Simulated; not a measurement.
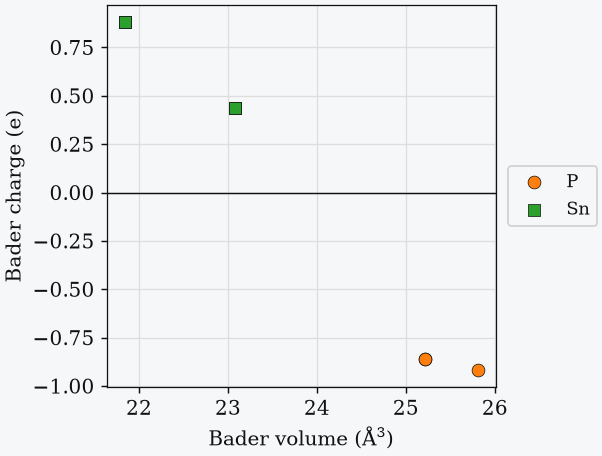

Bader charges of the atoms (positive: electrons lost), against the volumes of their basins.

Structure: Sn$_{4}$P$_{3}$, space group R-3m (No. 166), 7 atoms in the cell, a structure borrowed from another compound.

Level of theory: DFT with r2SCAN, PAW plane waves, no spin polarisation, 8×8×8 k mesh, 500 eV cutoff.

### What are the charges by element?

The Bader charges are Sn from +0.44 to +0.88 e and P from −0.92 to −0.86 e. Electrons move from Sn to P, 2.6 e a cell.

### Are all Sn atoms alike?

The charges of the Sn atoms differ by up to 0.44 e, so they sit on unlike sites.

### Which atoms take the most room?

P has the largest basins, 25.4 Å³ on average, and Sn the smallest, 22.5 Å³.

The structure was built from a prototype or by substitution, so it need not be a known phase. The atoms aren't at rest in this cell (largest force 2.1 eV/Å), so the relaxed material can differ.

Timing: the run behind this (7 atoms in its input) took 2.5 min of wall time on one thread (processor not recorded). The program was a development build.
